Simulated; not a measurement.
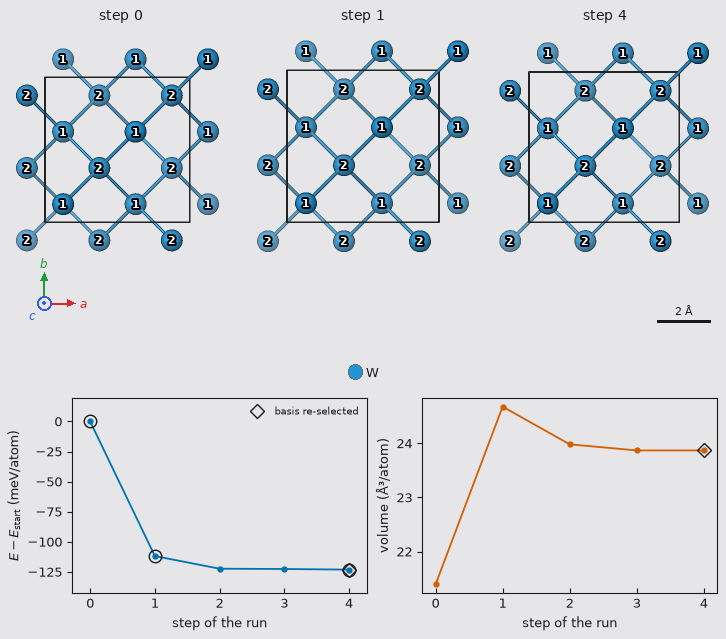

Frames of a relaxation of a crystal of W (a generated structure, set up in Fd-3m), marked on the history of the run. The picture is a ball-and-stick view of the conventional cell (4 times the calculation's cell), seen along the c axis. Lengths and directions refer to the drawn axes.

Phase: diamond.

Level of theory: DFT, PBEsol, plane waves (420 eV) with PAW, scalar-relativistic. Set-up: plane-wave cutoff 420 eV; k-point mesh 10 × 10 × 10; occupations fermi dirac; smearing width 0.1 eV; no spin polarisation; cell and atoms relaxed; force threshold 0.01 eV/Å; at most 60 steps.

Question: Describe the path.

Answer: The energy falls by 123 meV per atom in 3 accepted moves (4 points after the start). All forces vanish by symmetry, so only the cell relaxes. Pressure: 17.42 GPa at the start and −0.02 GPa at the end. The SCF was repeated once at an unchanged geometry on a basis and grid sized afresh for the cell, which shifted the energy by 0.5 meV per atom at most. The atoms keep their places relative to the cell (all moves are under 0.005 Å). The drawn cell changes as follows: a = b = c 5.552 → 5.758 Å (+3.7 %); the volume changes by +11.6 %. Some distances before and after: W1–W2 2.404 → 2.494 Å. The space group stays Fd-3m (No. 227). The program noted that a PAW file was made for another functional than the run's. Energy changes below include the shifts from bases selected anew. From step 0 to 1: volume +15.3 %, energy −112 meV per atom. From step 1 to 4: volume −3.3 %, energy −11.3 meV per atom.

```json
{"step": "0", "E − E(0), meV/atom": "0.00", "pressure, GPa": "17.42", "volume, Å³/atom": "21.394", "note": ""}
{"step": "1", "E − E(0), meV/atom": "-111.83", "pressure, GPa": "-4.06", "volume, Å³/atom": "24.678", "note": ""}
{"step": "2", "E − E(0), meV/atom": "-122.32", "pressure, GPa": "-0.62", "volume, Å³/atom": "23.982", "note": ""}
{"step": "3", "E − E(0), meV/atom": "-122.57", "pressure, GPa": "-0.01", "volume, Å³/atom": "23.869", "note": ""}
{"step": "4", "E − E(0), meV/atom": "-123.09", "pressure, GPa": "-0.02", "volume, Å³/atom": "23.869", "note": "same geometry, new basis"}
```

Timing: the PBEsol relaxation behind this (2 atoms in its input) needed 4.5 s on 2 threads (processor not recorded). The program was a development build.
